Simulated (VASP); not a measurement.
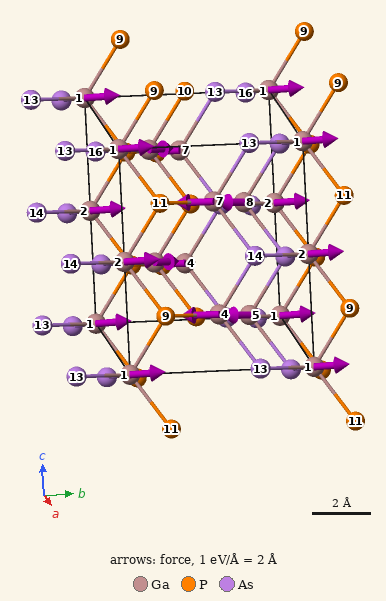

Starting geometry of a crystal of Ga₂AsP (a generated structure, set up in Cm) with the computed forces as purple arrows. A ball-and-stick model of the cell of the calculation, seen slightly off an axis.

The run lets cell and atoms move.

Level of theory: Kohn-Sham DFT of a periodic cell, LDA, VASP PAW LDA potentials, recommended in VASP.

The input:
```
PREC = Accurate
ENCUT = 300
EDIFF = 1E-6
ISMEAR = 0
SIGMA = 0.02
LREAL = F
LASPH = T
NELM = 100
ALGO = Normal
ISIF = 3
LWAVE = F
LCHARG = F
GGA = CA
IBRION = 2
NSW = 60
EDIFFG = -0.01
KPAR = 2
```

Run as
```bash
cat potpaw_LDA.64/Ga_d/POTCAR potpaw_LDA.64/P/POTCAR potpaw_LDA.64/As/POTCAR > POTCAR
mpirun -np 8 vasp_std > vasp.out
```

Question: Is this structure relaxed? If not, where do the atoms go?

Answer: It isn't relaxed: the largest force vector, on Ga atoms, is 0.72 eV/Å. The atoms end up moving mostly along the starting forces (cosine between the two patterns 0.93). After 21 geometry steps the energy has fallen by 27.8 meV per atom. Largest force component: 0.72 eV/Å at the start, 0.0063 eV/Å at the end. The pressure goes from −4.08 to 0.00 GPa. The largest moves relative to the cell, 0.072 Å, are those of Ga atoms. Largest moves by element: Ga 0.072 Å, P 0.027 Å, As 0.024 Å. Cell: a 6.860 → 6.723 Å (−2.0 %), b 6.860 → 6.704 Å (−2.3 %), c 7.921 → 7.821 Å (−1.3 %), γ 99.6° → 99.8°. Volume −5.5 %. Among the contacts that change: Ga–P 2.425 → 2.331 Å, Ga–P 2.425 → 2.358 Å, As–Ga 2.425 → 2.414 Å. Among the angles between lasting bonds that change: P–Ga–P 109.5° → 112.1°, Ga–P–Ga 109.5° → 112.1°, As–Ga–As 109.5° → 107.1°. The space group stays Cm (No. 8).

The LDA cell relaxation behind this (16 atoms in its input) took 2.8 min of wall time on 8 MPI ranks of Intel Xeon Platinum 8559C (Emerald Rapids). The host was shared, so the time is rough.
